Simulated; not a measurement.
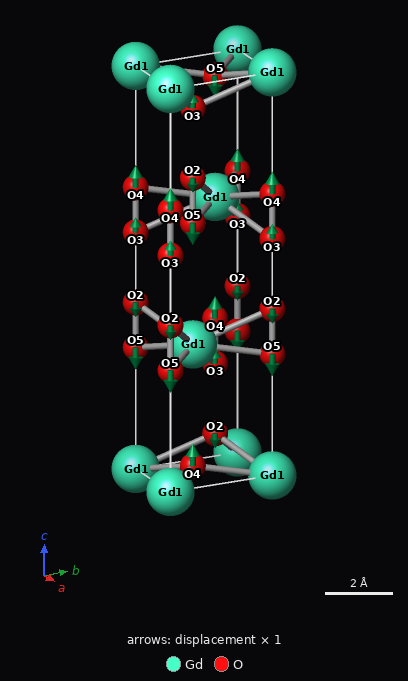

This is a relaxation of crystalline GdO4 (a generated structure, set up in R-3m) (coarse preliminary run). The starting structure is drawn; green arrows show the displacements (the part carried along by the change of the cell is left out), at their true length.

Style: ball-and-stick. Shown: the conventional cell (3 times the calculation's cell), slightly off an axis. Lengths and directions refer to the drawn axes.

Level of theory: DFT PBE, scalar-relativistic, plane waves, PAW. (plane-wave cutoff 420 eV; k-point mesh 6 × 6 × 6; occupations gaussian; smearing width 0.1 eV; collinear spin; cell and atoms relaxed; force threshold 0.04 eV/Å; at most 70 steps)

Q: Describe the change and its energy.

A: The largest moves relative to the cell, 0.68 Å, are those of O4 and O5. O4 goes along +c. Gd stays in place. Cell: a = b 4.287 → 4.306 Å (+0.4 %), c 12.336 → 10.462 Å (−15.2 %). Volume −14.4 %. Near-neighbour distances that change, for instance: Gd1–O4 3.718 → 2.468 Å, Gd1–O4 (another image) 2.506 → 2.687 Å, Gd1–O2 2.663 → 2.515 Å, O2–O5 1.378 → 1.400 Å. New near contacts form: Gd1–O4 (3.72 → 2.47 Å), Gd1–O5 (3.72 → 2.47 Å). Bond angles that change, for instance: Gd1–O5–O2 81.0° → 67.7°, Gd1–O3–O4 68.3° → 81.3°, Gd1–O5–Gd1 117.6° → 106.5°. The space group stays R-3m (No. 166). The energy falls by 146 meV per atom in 14 accepted moves (17 points after the start). Largest force component: 1.3 eV/Å at the start, 0.004 eV/Å at the end. The pressure goes from 0.43 to −0.08 GPa. The line search rejected the trial step at point 12 of the run, counted from 0. The SCF was repeated twice at an unchanged geometry on a basis and grid sized afresh for the cell, which shifted the energy by 2.4 meV per atom at most. Cost: 3.1 min on 1 thread of Arm Neoverse V1, with other jobs on the host, peak memory 0.42 GiB.
